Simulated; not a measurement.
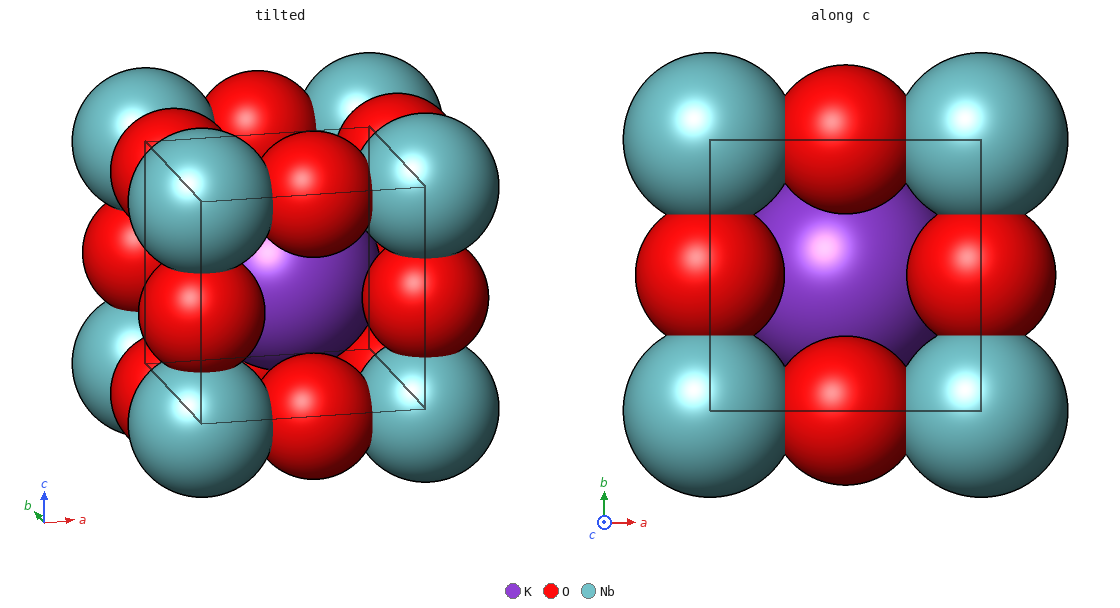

An orthographic space-filling view of the structure, slightly off an axis and along the c axis. One conventional unit cell is outlined, and atoms on its boundary appear in each equivalent place. Cell: a = 4.00 Å, b = 4.00 Å, c = 4.00 Å, α = 90.00°, β = 90.00°, γ = 90.00°.

The geometry is that of a generated cell, made by putting these elements into a known structure type (the compound may or may not exist in this form), without relaxation. It was the input of a calculation with the program.

Question: What can be read from this drawing?

Answer: The structure is one of KNbO3. The atoms follow space group Pm-3m (No. 221); the Bravais lattice is primitive cubic. The arrangement is known as cubic perovskite. Counting shared atoms by their share gives 1 K, 1 Nb, 3 O, or 5 atoms. K bonds to twelve O in a cuboctahedral arrangement at about 2.8 Å. The coordination shell of O holds four K and two Nb in a distorted octahedral arrangement (about 2.8 Å to K, 2.0 Å to Nb). The coordination shell of Nb holds six O in an octahedral arrangement at about 2.0 Å.

All computed values are from DFT, PAW plane waves, PBE. Settings: plane waves up to 420 eV, Brillouin-zone sampling on a 6×6×6 mesh, Fermi-Dirac smearing of 0.018 eV, no spin polarisation.

Question: Metal or not?

Answer: A semiconductor at this level, with a gap of 1.56 eV on the k-mesh.

Question: How are the electrons shared out in a Bader analysis?

Answer: K +0.82 e; Nb +2.76 e; O -1.19 e.

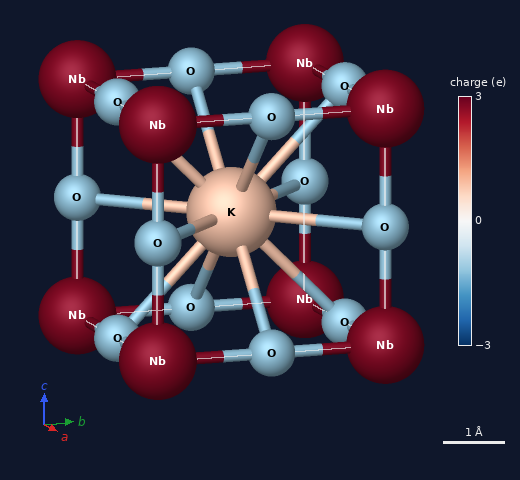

The atoms coloured by those charges. The run's cell of 5 atoms is drawn.

Question: Are forces and stress small enough to call this relaxed?

Answer: No. All forces vanish to within 0.01 eV/Å. The pressure is 3.2 GPa, so the cell would expand.

The run behind this (5 atoms in its input) took 25 s of wall time on one thread (processor not recorded). The program was a development build.
